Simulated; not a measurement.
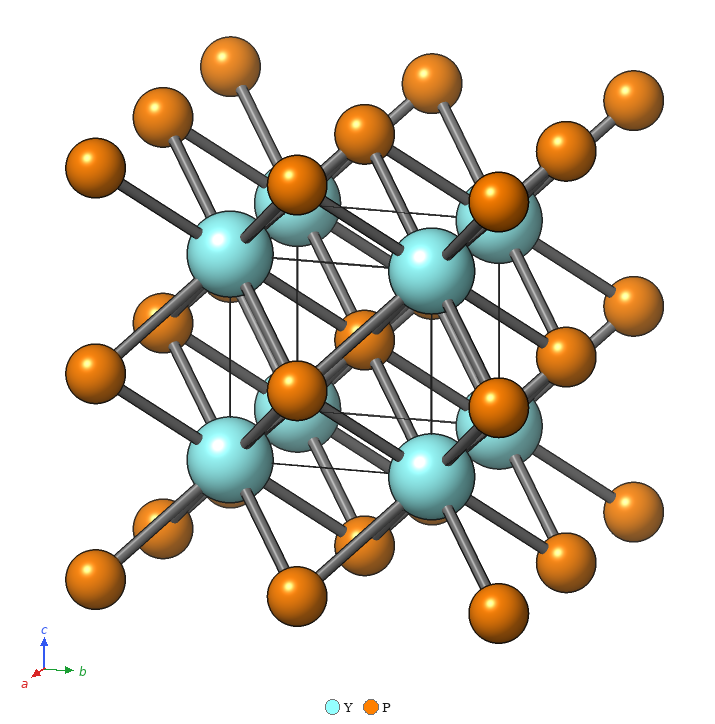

Structure drawing (ball-and-stick), viewed slightly off an axis. The conventional unit cell is outlined; an atom on or near a face, edge or corner is repeated at each equivalent position. The bonded neighbours beyond the faces are included.

YP, caesium chloride (CsCl, B2) type, space group Pm-3m (No. 221), a = 3.473 Å, b = 3.473 Å, c = 3.473 Å, α = 90.00°, β = 90.00°, γ = 90.00°. The initial geometry was a structure type filled with these elements by a generator (whether the compound takes this form wasn't checked). Earlier steps of the study, as a rule a relaxation of our own, may have changed the cell and positions, so they can lie some per cent off the listed ones. The program was used for an electronic-structure calculation on it.

This one geometry was computed with an electronic-structure code (DFT, plane waves, PAW) at five levels of theory: PBE, PBEsol, PBE with spin-orbit coupling, LDA and r2SCAN.

Which level gives the highest pressure at this volume, and what does that say about its equilibrium volume?

Answer. Highest: PBE (0.0 GPa), PBE with spin-orbit coupling (0.0 GPa) and r2SCAN (0.2 GPa), which points to the largest equilibrium volume. Lowest, with the smallest volume: LDA (-5.5 GPa). Levels within 0.5 GPa of each other can't be told apart.

How does the band gap change with the level of theory?

Answer. All levels give a metal.

Collect the results in a table.

Answer.
| level | cutoff (eV) | k-mesh of the run's cell | gap (eV) | pressure (GPa) |
| --- | --- | --- | --- | --- |
| PBE | 420 | 10×10×10 | metal | 0.0 |
| PBEsol | 420 | 10×10×10 | metal | -3.3 |
| PBE with spin-orbit coupling | 420 | 10×10×10 | metal | 0.0 |
| LDA | 420 | 10×10×10 | metal | -5.5 |
| r2SCAN | 500 | 10×10×10 | metal | 0.2 |

Gaps are taken on the k-mesh, the band path or extra points of each run.

Wall times with 2 atoms in the input: LDA single point, 1 s; PBEsol single point, 1.1 s; r2SCAN single point, 2.9 s; PBE single point with spin-orbit coupling, 6 s; PBE single point, 6.3 s. They ran on 2 threads of Arm Neoverse V2. Launch command: `dft run input.yaml --threads 2 --pin off --max-ram 2662MiB --backend cpu --events-out ev --progress --plain --runs-dir out`. The times give a sense of scale, and aren't a controlled comparison. The hosts were shared, so the times are rough. The program was a development build.
